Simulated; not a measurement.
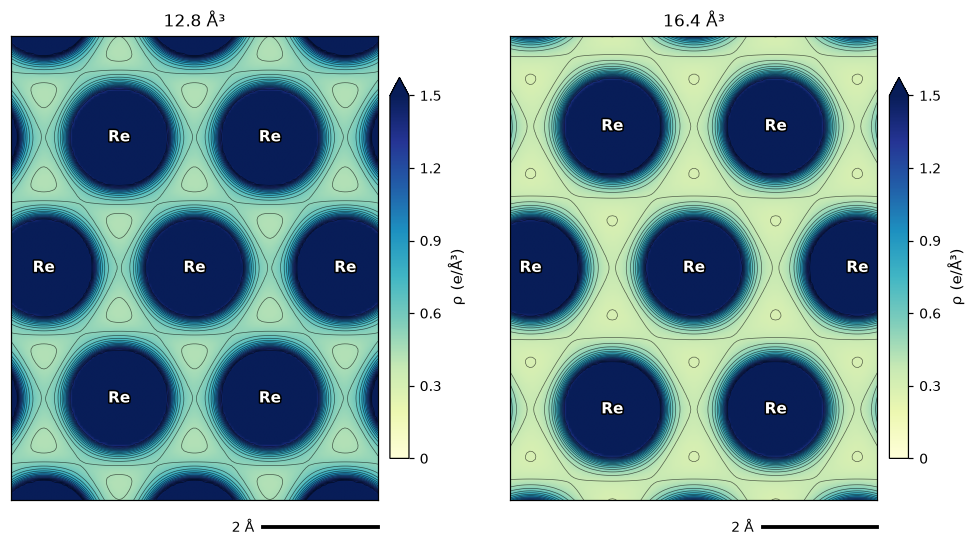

Re. The valence charge density (pseudo) of cells scaled evenly to different volumes (given per atom above each panel), on the (100) plane of each (indices in the axes of the cell below), at one length scale and on one colour scale.

A generated structure, not necessarily the stable one; computed without spin polarisation.

Level of theory: DFT, PBEsol, plane waves (420 eV) with PAW, scalar-relativistic.

The density is the valence pseudo-density of a PAW calculation; it isn't the true density close to the nuclei.

The largest cell:

```
Re
1.0
     0.00000    2.01485    2.01485
     2.01485    0.00000    2.01485
     2.01485    2.01485    0.00000
Re
1
Cartesian
  0.0000 0.0000 0.0000
```

| volume (Å³/atom) | Re–Re contact in the plane (Å) | ρ at its midpoint (e/Å³) | pressure (GPa) | 
| --- | --- | --- | --- |
| 12.85 | 2.629 | 0.522 | 65.9 | 
| 15.19 | 2.780 | ? | ? | 
| 16.36 | 2.849 | 0.371 | −34.3 | 

Estimate the missing row, and compare with the calculation.

Answer. Over the known rows ln ρ falls by 1.55 per Å of Re–Re distance (the line through the two), which gives 0.413 e/Å³ at 2.780 Å; the calculation gives 0.412 e/Å³. For the pressure, a straight line in volume between the neighbouring rows gives −0.9 GPa; the calculation gives −14.0, lower because pressure rises ever faster on compression.

Run times: 3 timed runs behind this (PBEsol equation of state) took 2 to 2.2 s of wall time each, on 2 threads of Intel Xeon Platinum 8259CL (Skylake/Cascade Lake). The hosts were shared, so the times are rough. The program was a development build.
